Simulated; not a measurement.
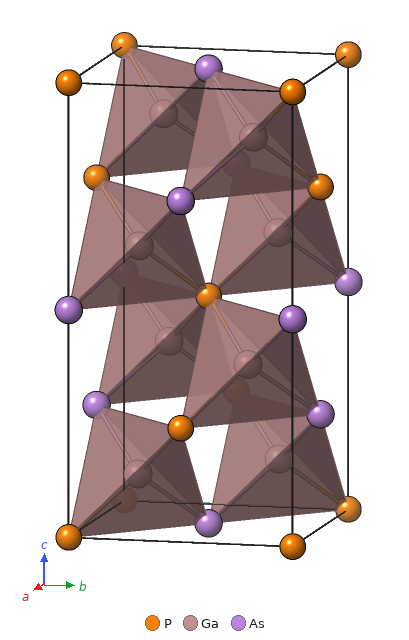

An orthographic polyhedral view of the structure, slightly off an axis. The lines enclose the conventional unit cell; boundary atoms appear with their images.

Ga2AsP, space group I-42d (No. 122), a = 5.56 Å, b = 5.56 Å, c = 11.11 Å, α = 90.00°, β = 90.00°, γ = 90.00°.

Setup: unnamed code, DFT, PBE with spin-orbit coupling, plane waves, PAW; a 420 eV plane-wave basis, k-points about 0.27 Å⁻¹ apart, Fermi-Dirac smearing of 0.02 eV, no moments seeded, so the run stays non-magnetic, spinor wavefunctions.

**Classify it as metallic or gapped, with the value.**

A semiconductor at this level, with a gap of 1.07 eV, direct.

**What is the computed pressure?**

The computed pressure is 2.6 GPa (compressed: it would expand).

The structure comes from a structure type filled with these elements by a generator (whether the compound takes this form wasn't checked). Earlier steps of the study, as a rule a relaxation of our own, may have changed the cell and positions, so they can lie some per cent off the listed ones. It went into a calculation with the program.

The run behind this (8 atoms in its input) needed 75 s (wall time) on 4 threads of Arm Neoverse V2, with a peak memory of 2.2 GiB. Command: `dft run input.yaml --threads 4 --pin off --max-ram 6451MiB --backend cpu --events-out ev --progress --plain --runs-dir out`. The host was shared, so the time is rough. The program was a development build.
